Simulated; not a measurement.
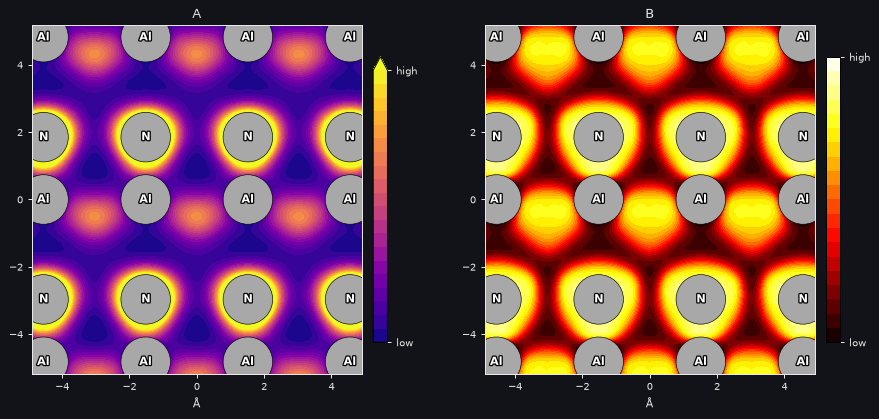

AlN: 2 fields on the (010) plane of the conventional cell, with unlabelled colour scales. Grey discs cover the atomic cores.

Space group P6₃mc; a generated structure, not necessarily the stable one; computed pressure about 20 GPa in this cell.

Method: DFT PBEsol, scalar-relativistic, plane waves, PAW.

> Match the panels to the quantities (electron localisation function and valence pseudo-density).

Panel A: valence pseudo-density. Panel B: electron localisation function. From the grid: Al–N (1.85 Å): ρ at the midpoint is about 0.72 e/Å³; the ELF peaks at about 0.85 between the atoms (a shared but strongly polarised pair).

Timing: the PBEsol cell relaxation behind this (4 atoms in its input) took 4.7 s on 2 threads of Intel Xeon 6975P-C (Granite Rapids), with a peak memory of 0.41 GiB. The host was shared with other jobs. The program was a development build.
